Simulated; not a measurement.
# InSb: a changed input and its effect

System: InSb (F-43m, 2 atoms in the cell).
Method of run A: DFT PBEsol, scalar-relativistic, plane waves, PAW, no spin polarisation.

The structure was built on a prototype by a generator; it need not be a known phase. Text and figures count atoms from 1; the logs count them from 0 in places.

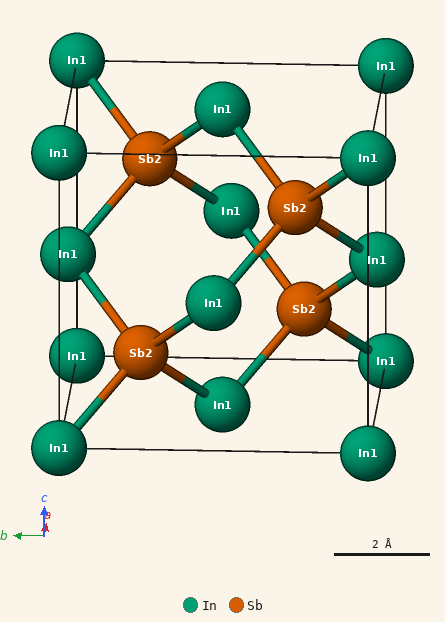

The structure as given in the input (ball-and-stick view of the cell 4 times as large as that of the calculation, set on its symmetry axes, seen at an oblique angle; atoms are numbered from 1 in the order of the input).

Input, run A:
```yaml
crystal:
  lattice:
    - [0.0, 3.2599290578, 3.2599290578]
    - [3.2599290578, 0.0, 3.2599290578]
    - [3.2599290578, 3.2599290578, 0.0]
  atoms:
    - { symbol: In, position: [0.0, 0.0, 0.0] }
    - { symbol: Sb, position: [0.25, 0.25, 0.25] }
basis:
  ecutwfc: 420
kpoints:
  mp_grid: { grid: [12, 12, 12] }
  band_path:
    path:
      - [0.0, 0.0, 0.0]
      - [-0.5, -0.5, 0.0]
      - [-0.375, -0.375, 0.25]
      - [-0.375, 0.0, 0.375]
      - [0.0, 0.0, 0.5]
      - [-0.5, -0.25, 0.25]
    npoints: 1
hamiltonian:
  xc: pbesol
scf:
  occupations: { method: gaussian, width: 0.1 }
  n_extra_bands: 4
output:
  forces: true
  stress: true
  eigenvalues: true
  write_density: true
  write_potential: true
  elf: true
  volumetric_format: npy
```

Command:
```bash
dft run input.yaml --threads 1 --pin off --max-ram 2560MiB --backend cpu --events-out ev --progress --plain --runs-dir out
```

Hardware: 1 thread of Intel Xeon @ 2.50GHz (Skylake/Cascade Lake), 189 GiB of memory available, shared host.

Output, shortened to warnings, some set-up lines, iterations and results (run A):
```
Basis set: ecut = 420 eV, 1363 PW (Γ), exchange–correlation on 64×64×64 points (8 copies of the dense FFT grid, shifted against one another)
Symmetry: 24 space group operations
k-points: 72 of 1728 (time reversal used)
Initial density: superposition of atomic densities (neutral atoms: chi_scale 0, normalization atom), corrected by the library's trained network
[...]
SCF iter   1: F=—  HF=-11933.655641 eV  |F-HF|=—  |Δ(HF+E_count)|=         —  Δρ=3.52e-3  dr2=1.33e-2  ethr=1.77e-3  ⟨swp⟩=6.0  Hψ=6649  notcnv=0
SCF iter   2: F=—  HF=-11933.649633 eV  |F-HF|=—  |Δ(HF+E_count)|=   6.01e-3  Δρ=1.22e-3  dr2=8.60e-4  ethr=4.74e-5  ⟨swp⟩=2.7  Hψ=2756  notcnv=0
SCF iter   3: F=—  HF=-11933.649823 eV  |F-HF|=—  |Δ(HF+E_count)|=   1.90e-4  Δρ=4.31e-4  dr2=1.34e-4  ethr=3.07e-6  ⟨swp⟩=2.0  Hψ=1945  notcnv=0
SCF iter   4: F=—  HF=-11933.649868 eV  |F-HF|=—  |Δ(HF+E_count)|=   4.47e-5  Δρ=1.74e-4  dr2=1.54e-5  ethr=4.80e-7  ⟨swp⟩=2.0  Hψ=1945  notcnv=0
SCF iter   5: F=—  HF=-11933.649894 eV  |F-HF|=—  |Δ(HF+E_count)|=   2.67e-5  Δρ=1.76e-5  dr2=1.44e-7  ethr=5.49e-8  ⟨swp⟩=2.0  Hψ=1585  notcnv=0
SCF iter   6: F=-11933.649894 eV  HF=-11933.649894 eV  |F-HF|=7.28e-9  |Δ(HF+E_count)|=   8.94e-8  Δρ=5.49e-6  dr2=1.42e-8  ethr=3.57e-10  ⟨swp⟩=11.0  Hψ=9911  notcnv=0
SCF 1 converged in 6 iterations: F = -11933.649894 eV  dr2 = 1.42e-8
NSCF: frozen V_eff on 6 k-points
SCF converged after 6 iterations
Free energy (F): -11933.649894 eV
Harris-Foulkes:  -11933.649894 eV  (|F-HF|=7.28e-9)
Internal energy: -11933.649747 eV  (E = F + TS)
E sigma→0 (E₀):  -11933.649820 eV
Entropy (-TS):   -0.000148 eV (-0.074 meV/atom)
Fermi energy:    7.054774 eV
--- Per-component energies (eV) ---
  E_band       = -269.357491
  E_kinetic    = 450.970577
  E_local      = -3226.955647  (includes V_loc(G=0)·N_el)
  E_nonlocal   = 732.989336
  E_hartree    = 1384.317329
  E_xc         = -350.590667
  E_vxc        = -196.071765  (∫ρ·V_xc dr)
  E_paw        = -8584.744573  (= ΣΔE_a)
  E_vpaw       = -798.918293  (= ΣTr[D̂ρ^β])
  E_aug_tail   = 0.000024  (compensation charges beyond the density's cutoff)
  E_ewald      = -2340.203884
  E_core_change = 0.567760  (= ΣΔE_core)
  E_smearing   = -0.000148  (= −TS)
  E_closure    = -0.000000  (closes the sum)
  Σ components = -11933.649894   (vs F -11933.649894, Δ=0.00e0)
--- Forces (eV/Å), atoms counted from 1 ---
  atom   1  In     0.00000000     0.00000000     0.00000000
  atom   2  Sb    -0.00000000     0.00000000    -0.00000000
  max |Σ_I F_I| component: 4.63e-17 eV/Å
--- Stress (GPa, compression-positive) ---
       -0.019245       0.000000      -0.000000
        0.000000      -0.019245       0.000000
       -0.000000       0.000000      -0.019245
  P = ⅓ Tr σ = -0.0192 GPa (-0.192 kbar)
```

For run B the input was changed thus:
```diff
-  ecutwfc: 420
+  ecutwfc: 500
-  xc: pbesol
+  xc: r2scan
```

What does this change do to the results?

The total energies belong to different methods, so their difference says nothing on which is more stable or more accurate. The pressure goes from −0.02 to 0.75 GPa. The functional changes from PBEsol to r2SCAN. The number of SCF iterations is the same. The plane waves at Γ go from 1363 to 1807. On the same kind of shared host run B took about 2.2 times as long.

Output, shortened to warnings, some set-up lines, iterations and results (run B):
```
Basis set: ecut = 500 eV, 1807 PW (Γ), exchange–correlation on 144×144×144 points (64 copies of the dense FFT grid, shifted against one another)
Symmetry: 24 space group operations
k-points: 72 of 1728 (time reversal used)
Initial density: superposition of atomic densities (neutral atoms: chi_scale 0, normalization atom), corrected by the library's trained network
[...]
SCF iter   1: F=—  HF=-12111.432842 eV  |F-HF|=—  |Δ(HF+E_count)|=         —  Δρ=6.00e-3  dr2=1.53e-2  dr2_τ=6.56e-3  ethr=1.77e-3  ⟨swp⟩=5.8  Hψ=7071  notcnv=0
SCF iter   2: F=—  HF=-12111.438976 eV  |F-HF|=—  |Δ(HF+E_count)|=   6.13e-3  Δρ=1.81e-3  dr2=1.56e-3  dr2_τ=6.26e-5  ethr=5.46e-5  ⟨swp⟩=2.0  Hψ=2805  notcnv=0
SCF iter   3: F=—  HF=-12111.439306 eV  |F-HF|=—  |Δ(HF+E_count)|=   3.30e-4  Δρ=8.58e-4  dr2=2.61e-4  dr2_τ=6.83e-6  ethr=5.59e-6  ⟨swp⟩=2.8  Hψ=1919  notcnv=0
SCF iter   4: F=—  HF=-12111.439370 eV  |F-HF|=—  |Δ(HF+E_count)|=   6.43e-5  Δρ=1.09e-4  dr2=5.25e-6  dr2_τ=1.41e-7  ethr=9.31e-7  ⟨swp⟩=2.9  Hψ=2041  notcnv=0
SCF iter   5: F=—  HF=-12111.439370 eV  |F-HF|=—  |Δ(HF+E_count)|=   3.47e-7  Δρ=1.97e-5  dr2=2.07e-7  dr2_τ=7.21e-9  ethr=1.87e-8  ⟨swp⟩=2.1  Hψ=2290  notcnv=0
SCF iter   6: F=-12111.439370 eV  HF=-12111.439370 eV  |F-HF|=7.29e-9  |Δ(HF+E_count)|=   5.08e-8  Δρ=3.87e-6  dr2=6.04e-9  dr2_τ=3.45e-10  ethr=3.57e-10  ⟨swp⟩=10.8  Hψ=9681 …
SCF 1 converged in 6 iterations: F = -12111.439370 eV  dr2 = 6.04e-9
NSCF: frozen V_eff on 6 k-points
SCF converged after 6 iterations
Free energy (F): -12111.439370 eV
Harris-Foulkes:  -12111.439370 eV  (|F-HF|=7.29e-9)
Internal energy: -12111.439282 eV  (E = F + TS)
E sigma→0 (E₀):  -12111.439326 eV
Entropy (-TS):   -0.000088 eV (-0.044 meV/atom)
Fermi energy:    7.047904 eV
--- Per-component energies (eV) ---
  E_band       = -284.808221
  E_kinetic    = 449.361770
  E_local      = -3227.030564  (includes V_loc(G=0)·N_el)
  E_nonlocal   = 731.458456
  E_hartree    = 1389.104275
  E_xc         = -327.809157
  E_vxc        = -208.885641  (∫ρ·V_xc dr)
  E_paw        = -8787.791769  (= ΣΔE_a)
  E_vpaw       = -822.284860  (= ΣTr[D̂ρ^β])
  E_aug_tail   = 0.000007  (compensation charges beyond the density's cutoff)
  E_vtau       = 14.362516  (kinetic-family band-sum trace: ∫τ·v_τ [+ j·A + Jᵃ·Aᵃ] dr)
  E_ewald      = -2340.203884
  E_core_change = 1.471583  (= ΣΔE_core)
  E_smearing   = -0.000088  (= −TS)
  E_closure    = 0.000000  (closes the sum)
  Σ components = -12111.439370   (vs F -12111.439370, Δ=0.00e0)
--- Forces (eV/Å), atoms counted from 1 ---
  atom   1  In     0.00000000    -0.00000000     0.00000000
  atom   2  Sb    -0.00000000     0.00000000    -0.00000000
  max |Σ_I F_I| component: 9.25e-17 eV/Å
--- Stress (GPa, compression-positive) ---
        0.750745       0.000000      -0.000000
       -0.000000       0.750745       0.000000
        0.000000       0.000000       0.750745
  P = ⅓ Tr σ = 0.7507 GPa (7.507 kbar)
```

The two runs side by side:

| quantity | run A | run B |
| --- | --- | --- |
| outcome | converged | converged |
| free energy per atom (eV) | −5966.8249 | −6055.7197 |
| pressure (GPa) | −0.02 | 0.75 |
| largest force (eV/Å) | 0.000 | 0.000 |
| SCF iterations | 6 | 6 |
| irreducible k-points | 72 | 72 |
| plane waves at Γ | 1363 | 1807 |
| wall time (shared host) | 20 s | 44 s |
